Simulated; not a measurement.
# Run report: MoTe$_{2}$, single-point calculation

The run: single-point calculation of MoTe$_{2}$ (slab, 6 atoms in the cell). Method and program: DFT PBE+D3(BJ), scalar-relativistic, plane waves, PAW, PAW set soft_1, no spin polarisation.

Figures and captions count atoms from 1; the log counts them from 0 in places.

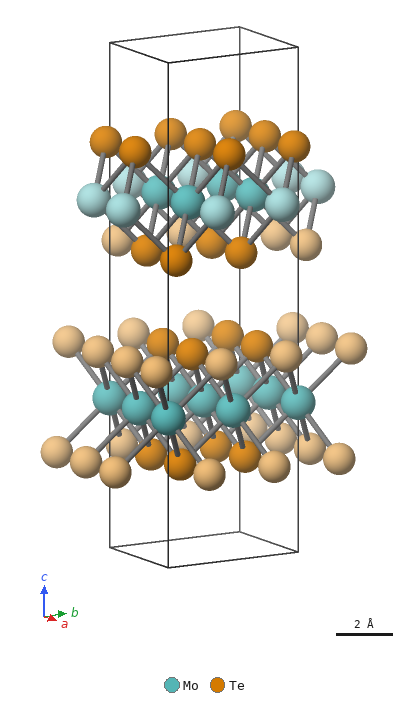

Fig. 1: The input geometry (ball-and-stick view of the 2 × 2 repeat of the cell, with the vacuum cut short, seen slightly off an axis; neighbours outside the cell are drawn fainter). An atom can appear more than once, as a periodic image.

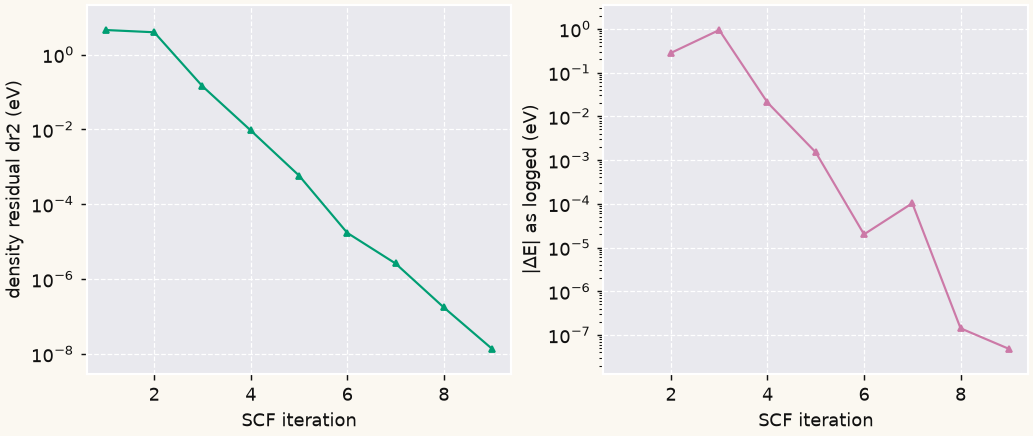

Fig. 2: Convergence of the self-consistent field: density residual dr2 and size of the energy change against the SCF iteration. The residual falls at every step.

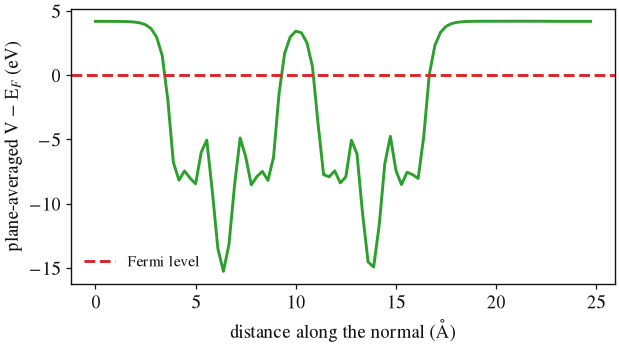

Fig. 3: Plane average of the electrostatic potential energy of an electron across the cell, from the Fermi level. The vacuum level lies 4.20 eV above the Fermi level.

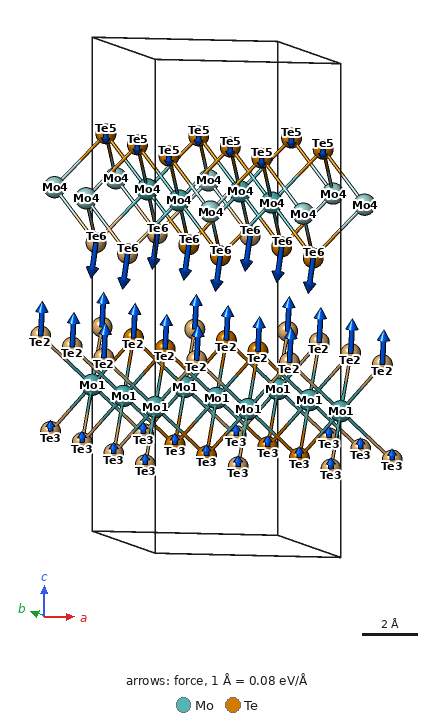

Fig. 4: Forces on the atoms as blue arrows (ball-and-stick view of the 2 × 2 repeat of the cell, with the vacuum cut short, seen slightly off an axis; neighbours outside the cell are drawn fainter; atoms are numbered from 1 in the order of the input); the smallest are left out. The largest act on Te2, Te6 (0.11 eV/Å); Te3 (0.03 eV/Å). The geometry is not a stationary point of this energy.

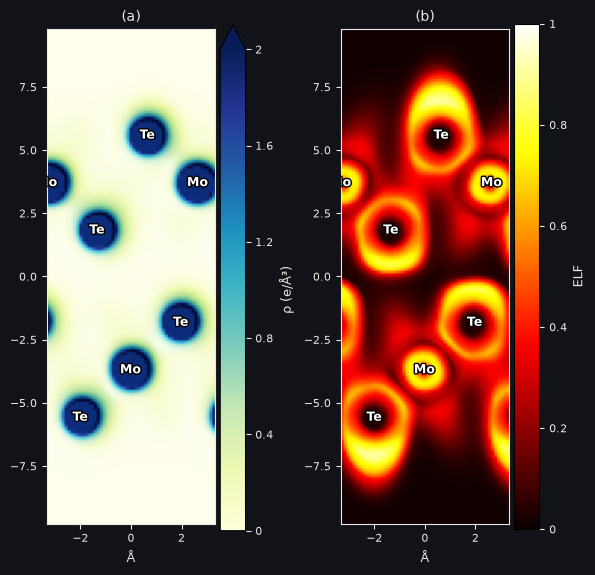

Fig. 5: (a) valence pseudo-density; (b) electron localisation function on the (110) plane of the calculation cell, a cut from vacuum to vacuum. The section cuts through Mo and Te sites. Te–Mo (2.73 Å): the density is about 0.42 e/Å³ at the midpoint; the ELF is about 0.45 at the midpoint. The density dies away to nearly zero in the vacuum. The strong features right at Mo lie inside the PAW spheres (semicore, d or f shells) and say nothing about bonding. The fields are those of the smooth PAW valence density.

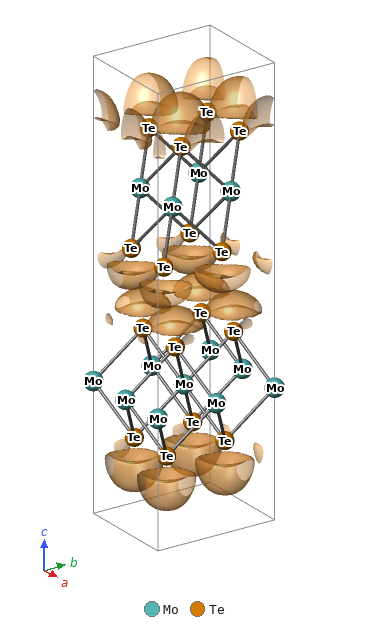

Fig. 6: Isosurface of the electron localisation function at 0.65 (orange), seen slightly off an axis. Core shells and regions of very low density are left out. Sticks mark near contacts. Profiles from the grid: Te–Mo (2.73 Å): the ELF is about 0.45 at the midpoint.

The input and output of the run follow.

## Input
```yaml
crystal:
  lattice:
    - [3.4444289661, 0.0, 0.0]
    - [-1.7222144831, 2.9829629862, 0.0]
    - [0.0, 0.0, 25.0106133632]
  atoms:
    - { symbol: Mo, position: [0.0, 0.0, 0.2549978782] }
    - { symbol: Te, position: [0.3333333333, 0.6666666667, 0.3300721402] }
    - { symbol: Te, position: [0.6666666667, 0.3333333333, 0.1799236162] }
    - { symbol: Mo, position: [1.4444444444, 0.5555555556, 0.5510844465] }
    - { symbol: Te, position: [1.1111111111, -0.1111111111, 0.6261587085] }
    - { symbol: Te, position: [0.7777777778, 0.2222222222, 0.4760101845] }
basis:
  ecutwfc: 420
kpoints:
  mp_grid: { grid: [12, 12, 1] }
hamiltonian:
  xc: pbe
  pseudopotentials: { kind: paw, paw: { folder: soft_1 } }
  dispersion: d3bj
scf:
  occupations: { method: gaussian, width: 0.1 }
output:
  forces: true
  eigenvalues: true
  write_density: true
  write_potential: true
  elf: true
  volumetric_format: npy
efield:
  axis: 3
  dipole_correction: true
  ramp_width: 0.04
```

Run as:
```bash
dft run input.yaml --threads 2 --pin off --max-ram 6144MiB --backend cpu --events-out ev --progress --plain --runs-dir out
```

## Log
```
Engine: dft, x86_64-unknown-linux-gnu
Pseudopotentials: kind: paw
Pseudopotential: Mo, paw, valence charge 14, recommended cutoff 420 eV (normal), [file]
Pseudopotential: Te, paw, valence charge 16, recommended cutoff 420 eV (normal), [file]
Functional definition: PBE
  parameter kappa = 0.804
  parameter beta = 0.06672455060314922
  exchange = pbe_x(kappa = kappa, mu = beta*pi^2/3)
  correlation = pbe_c(beta = beta)
Crystal: 6 atoms, lattice volume = 256.974 Å³
Basis set: ecut = 420 eV, 4991 PW (Γ), exchange–correlation on 48×48×360 points (8 copies of the dense FFT grid, shifted against one another)
Bands: 56, of which v1, the nominal top of the filled ones, is band 46 counted from 1 (45 counted from 0)
Symmetry: 2 space group operations
Space group: Cm (ITA 8), of the structure as read, at distance tolerance 6.4e-5 Å
k-points: 43 of 144 (time reversal used)
Non-local potential: Mo, projectors of the file, l = 0: 3, l = 1: 2, l = 2: 2, l = 3: 1
Non-local potential: Te, projectors of the file, l = 0: 2, l = 1: 2, l = 2: 2, l = 3: 1
PAW form: soft (Blöchl's): semilocal exchange-correlation on the pseudo side does not see the compensation charge
PAW one-centre angular grid: Mo, 590 points (default); XC on 64 Gauss nodes
PAW one-centre angular grid: Te, 590 points (default); XC on 64 Gauss nodes
Initial density: superposition of atomic densities (neutral atoms: chi_scale 0, normalization atom)
Initial wavefunctions: pseudopotential atomic-orbital guess
Functional: x = pbe(κ = 0.804, μ = 0.2195149727645171), c = pbe(β = 0.06672455060314922)
SCF iter   1: F=—  HF=-37836.909725 eV  |F-HF|=—  |Δ(HF+E_count)|=         —  Δρ=3.59e-2  dr2=4.51e0  ethr=3.10e-3  p=-0.000 e·Å  D=-1.37e-8 V/Å  ΔV_dip=0.00 eV  dr2_dipole=4.09e-4  V_vac-E_F(+/−)=4.93/4.93 eV  ⟨swp⟩=10.4  Hψ=10879  notcnv=0
efield: sawtooth ramp at fractional position 0.8830 (placed from the atoms, in the widest stretch of the axis that holds none; the zero of the levels goes with the place), width 0.0400; the density the first Hamiltonian is built on has a dipole p = -0.000 e·Å; the dipole correction subtracts the counter field D = -1.37e-8 V/Å, which shifts the + side's vacuum level by +0.00 eV against the − side's; the planar-averaged density in the ramp window peaks in size at 1.7e-6 e/Å³
preconditioner: auto → LDOS  [metal: Δε(μ)=0.066 eV  Ē_g=7.643 eV  σ=0.100 eV  W_gap=0.36  n_scr=60 (ndim 8)  ℏωp=13.9 eV  f_vac=0.410  D(μ)=1.87/eV (n_scr^D=8)  β→1.0]
SCF iter   2: F=—  HF=-37836.627489 eV  |F-HF|=—  |Δ(HF+E_count)|=   2.82e-1  Δρ=3.28e-2  dr2=3.93e0  ethr=3.10e-3  p=-0.003 e·Å  D=-2.24e-3 V/Å  ΔV_dip=0.06 eV  dr2_dipole=1.02e-3  V_vac-E_F(+/−)=3.88/3.83 eV  ⟨swp⟩=3.0  Hψ=5498  notcnv=0  defer=138
SCF iter   3: F=—  HF=-37835.687711 eV  |F-HF|=—  |Δ(HF+E_count)|=   9.40e-1  Δρ=5.63e-3  dr2=1.42e-1  ethr=3.10e-3  p=-0.000 e·Å  D=-1.82e-4 V/Å  ΔV_dip=0.00 eV  dr2_dipole=1.26e-5  V_vac-E_F(+/−)=4.22/4.22 eV  ⟨swp⟩=2.9  Hψ=4743  notcnv=0  defer=138
SCF iter   4: F=—  HF=-37835.667046 eV  |F-HF|=—  |Δ(HF+E_count)|=   2.07e-2  Δρ=1.06e-3  dr2=9.35e-3  ethr=1.54e-4  p=-0.000 e·Å  D=-3.32e-4 V/Å  ΔV_dip=0.01 eV  dr2_dipole=6.08e-6  V_vac-E_F(+/−)=4.25/4.24 eV  ⟨swp⟩=2.0  Hψ=3727  notcnv=0  defer=136
SCF iter   5: F=—  HF=-37835.665542 eV  |F-HF|=—  |Δ(HF+E_count)|=   1.50e-3  Δρ=3.46e-4  dr2=5.83e-4  ethr=1.02e-5  p=-0.001 e·Å  D=-4.28e-4 V/Å  ΔV_dip=0.01 eV  dr2_dipole=3.02e-7  V_vac-E_F(+/−)=4.20/4.19 eV  ⟨swp⟩=3.0  Hψ=4881  notcnv=0  defer=136
SCF iter   6: F=—  HF=-37835.665562 eV  |F-HF|=—  |Δ(HF+E_count)|=   2.00e-5  Δρ=9.32e-5  dr2=1.71e-5  ethr=6.34e-7  p=-0.001 e·Å  D=-3.69e-4 V/Å  ΔV_dip=0.01 eV  dr2_dipole=6.42e-8  V_vac-E_F(+/−)=4.20/4.19 eV  ⟨swp⟩=2.5  Hψ=3418  notcnv=0  defer=136
SCF iter   7: F=—  HF=-37835.665459 eV  |F-HF|=—  |Δ(HF+E_count)|=   1.03e-4  Δρ=2.61e-5  dr2=2.60e-6  ethr=1.86e-8  p=-0.001 e·Å  D=-4.03e-4 V/Å  ΔV_dip=0.01 eV  dr2_dipole=4.69e-8  V_vac-E_F(+/−)=4.20/4.19 eV  ⟨swp⟩=3.0  Hψ=4975  notcnv=0  defer=136
SCF iter   8: F=—  HF=-37835.665459 eV  |F-HF|=—  |Δ(HF+E_count)|=   1.42e-7  Δρ=6.55e-6  dr2=1.74e-7  ethr=2.82e-9  p=-0.001 e·Å  D=-3.84e-4 V/Å  ΔV_dip=0.01 eV  dr2_dipole=7.23e-14  V_vac-E_F(+/−)=4.20/4.19 eV  ⟨swp⟩=2.3  Hψ=3955  notcnv=0  defer=136
SCF iter   9: F=-37835.665459 eV  HF=-37835.665459 eV  |F-HF|=1.45e-8  |Δ(HF+E_count)|=   4.82e-8  Δρ=2.27e-6  dr2=1.36e-8  ethr=1.09e-10  p=-0.001 e·Å  D=-3.84e-4 V/Å  ΔV_dip=0.01 eV  dr2_dipole=9.39e-11  V_vac-E_F(+/−)=4.20/4.19 eV  ⟨swp⟩=20.8  Hψ=19481  notcnv=0
SCF 1 converged in 9 iterations: F = -37835.665459 eV  dr2 = 1.36e-8
  greatest PAW one-centre occupation: 0.999 electrons in one spin orbital (limit 2), on the Mo atom at site 3 (counted from 0), in its partial waves of l = 0
WARN: The output density's exchange-correlation potential varies sharply where the density is thin. Do not read a vacuum level from v_tot or v_xc, or from such a field of the output density. On a cell that repeats whose density bears no net charge and no dipole along the vacuum's axis use v_es (v_loc + v_h of the components); under efield.dipole_correction with no amplitude use v_es + v_field, which holds any external_charges[].barrier, or the levels of the report's work_function block, which leave it out; under a non-zero efield.amplitude the vacuum is tilted and has no level; on a cell that repeats and bears such a dipole with no correction it is tilted too, and efield.dipole_correction with no amplitude gives each side of its ramp a level where efield: is served; in a cell that repeats whose density bears a net charge (total_charge, or a fill off its count) it is curved and has none; of a slab under crystal.periodic whose density bears no net charge use v_es, which has a level on each side, short of where the two are joined; of another it falls or rises all the way out and has none; of a slab beside external_charges read slab_vacuum_level instead, which it has where they leave it neutral. The grid or the basis barely resolves most such structure, and the values can differ between equally converged runs; as a rule a tighter scf.convergence.dr2_threshold does not remove it. Where the density itself ripples (under the LDA too) a higher basis.ecutwfc lessens it. The files hold the spikes' plane waves up to the density's cutoff. Files: v_tot_of_output_density and the like, and their columns of v_z.tsv (output.write_potential); v_xc_of_output_density and the like, and their columns of v_comp_z.tsv (output.write_potential_components). Measured: with its Gaussian average of σ = 0.25 Å subtracted twice, the exchange-correlation potential is over 0.1 eV at 295 of the grid points where the equally averaged density (valence and model cores) is under 1e-3 e/Å³, and 0.346 eV at the most among them, at an averaged density of 5.0e-8 e/Å³. The input density's (outcome.potential() and, of a run that writes arrays, v_tot and v_xc) is over 0.1 eV, so measured, at 5 points of its own thin density, 0.115 eV at the most. See output.write_potential in the manual, Limitations
SCF converged after 9 iterations
Free energy (F): -37835.665459 eV
Harris-Foulkes:  -37835.665459 eV  (|F-HF|=1.45e-8)
Internal energy: -37835.655855 eV  (E = F + TS)
E sigma→0 (E₀):  -37835.660657 eV
Entropy (-TS):   -0.009604 eV (-1.601 meV/atom)
Fermi energy:    5.805941 eV
Dipole field:    D = -0.000373 V/Å  (p = -0.000530 e·Å, saw-weighted, corrected)
Work function:   Φ+ = 4.1988 eV   Φ− = 4.1895 eV
Levels:          The Fermi level and band energies are counted from a zero that moves with the ramp; work functions are not
--- Per-component energies (eV) ---
  E_band       = -1801.899906
  E_kinetic    = 1535.612903
  E_local      = -69006.267958  (includes V_loc(G=0)·N_el)
  E_nonlocal   = 564.636417
  E_hartree    = 33929.016744
  E_xc         = -842.102154
  E_vxc        = -847.038975  (∫ρ·V_xc dr)
  E_paw        = -25111.316411  (= ΣΔE_a)
  E_vpaw       = -1906.893022  (= ΣTr[D̂ρ^β])
  E_aug_tail   = 0.000463  (compensation charges beyond the density's cutoff)
  E_efield     = 0.000000  (sawtooth field / dipole correction)
  E_vefield    = 0.000000  (∫n·V_field dr)
  E_ewald      = 21097.575088
  E_disp       = -2.810948  (pairwise vdW)
  E_smearing   = -0.009604  (= −TS)
  E_closure    = 0.000000  (closes the sum)
  Σ components = -37835.665459   (vs F -37835.665459, Δ=0.00e0)
--- Forces (eV/Å), atoms counted from 1 ---
  atom   1  Mo     0.01075058    -0.00620685    -0.00221924
  atom   2  Te     0.00579773    -0.00334732     0.10513735
  atom   3  Te    -0.00091524     0.00052841     0.03451035
  atom   4  Mo     0.00342987    -0.00198024     0.00330849
  atom   5  Te    -0.00200035     0.00115490    -0.03229890
  atom   6  Te    -0.01706450     0.00985219    -0.10843571
  max |Σ_I F_I| component: 2.35e-6 eV/Å
--- Band table (eV; the first three rows and the last of 43) ---
  k-point 0: bands = ["-55.4743", "-55.4669", "-31.4372", "-31.4371", "-31.4289", "-31.4289", "-31.4284", "-31.4282", "-31.4206", "-31.4205", "-31.3575", "-31.3573", "-31.3514", "-31.3510", "-31.3505", "-31.3501", "-31.3434", "-31.3432", "-31.3345", "-31.3307", "-31.3285", "-31.3222", "-29.6179", "-29.6141", "-29.4831", "-29.4812", "-29.4741", "-29.4714", "-7.6951", "-7.5853", "-6.9476", "-6.7941", "-0.2054", "0.2842", "2.4193", "3.3791", "3.4898", "3.4912", "3.5007", "3.5029", "4.2250", "4.7535", "5.1180", "5.1196", "5.1259", "5.1277", "7.4427", "7.4862", "7.5093", "7.5472", "9.2919", "9.4821", "9.4882", "9.5463", "9.5784", "9.6366"]
  k-point 1: bands = ["-55.4735", "-55.4661", "-31.4369", "-31.4352", "-31.4291", "-31.4286", "-31.4270", "-31.4265", "-31.4213", "-31.4187", "-31.3582", "-31.3580", "-31.3530", "-31.3514", "-31.3511", "-31.3509", "-31.3451", "-31.3433", "-31.3337", "-31.3299", "-31.3277", "-31.3213", "-29.6132", "-29.6093", "-29.4937", "-29.4846", "-29.4838", "-29.4741", "-7.5873", "-7.4776", "-6.8710", "-6.7206", "-0.0792", "0.4098", "2.2570", "2.8856", "3.5350", "3.5420", "3.5480", "3.8184", "4.2393", "4.6675", "4.9348", "4.9971", "5.0033", "5.0080", "7.0459", "7.0601", "7.4990", "7.5247", "8.8228", "8.9266", "9.3657", "9.4074", "9.4357", "9.6295"]
  k-point 2: bands = ["-55.4712", "-55.4638", "-31.4364", "-31.4310", "-31.4298", "-31.4280", "-31.4233", "-31.4216", "-31.4215", "-31.4138", "-31.3617", "-31.3599", "-31.3562", "-31.3548", "-31.3527", "-31.3514", "-31.3483", "-31.3436", "-31.3314", "-31.3274", "-31.3254", "-31.3189", "-29.6004", "-29.5965", "-29.5235", "-29.5144", "-29.4899", "-29.4803", "-7.2717", "-7.1631", "-6.6475", "-6.5068", "0.2811", "0.7649", "1.8973", "2.3030", "3.4567", "3.6002", "3.6102", "3.6294", "3.9639", "4.1902", "4.5245", "4.7937", "4.8036", "4.8382", "6.4259", "6.5344", "7.4044", "7.4458", "7.9043", "7.9646", "9.0579", "9.1198", "9.7862", "9.9914"]
  k-point 42: bands = ["-55.4620", "-55.4546", "-31.4469", "-31.4391", "-31.4298", "-31.4220", "-31.4082", "-31.4017", "-31.3998", "-31.3937", "-31.3810", "-31.3734", "-31.3669", "-31.3598", "-31.3595", "-31.3529", "-31.3519", "-31.3454", "-31.3231", "-31.3168", "-31.3162", "-31.3083", "-29.6453", "-29.6356", "-29.5463", "-29.5423", "-29.5160", "-29.5071", "-5.5368", "-5.4468", "-5.1252", "-5.0216", "-0.6745", "-0.5862", "0.3911", "0.5415", "1.7037", "2.0323", "3.0059", "3.0359", "3.1337", "3.6307", "3.7705", "4.0116", "5.2493", "5.3589", "6.6929", "6.7033", "6.7340", "6.9786", "8.5530", "8.7271", "8.9315", "8.9729", "9.5121", "10.1861"]
```

## Key numbers

```tsv
quantity	value
outcome	converged
electrons treated	92
free energy	−37835.6655 eV
work function, top face	4.20 eV
work function, bottom face	4.19 eV
Fermi energy	5.806 eV
gap on the k-point mesh	none (metallic)
work function (upper face)	4.20 eV
largest force (length of the vector)	0.110 eV/Å
hardware	2 threads of AMD EPYC (Zen 5), 32 GiB of memory available, shared host
wall time	14 s (CPU time 28 s)
peak memory	0.81 GiB
```

## Notes

The program warns: the exchange-correlation potential is rough where the density is thin.
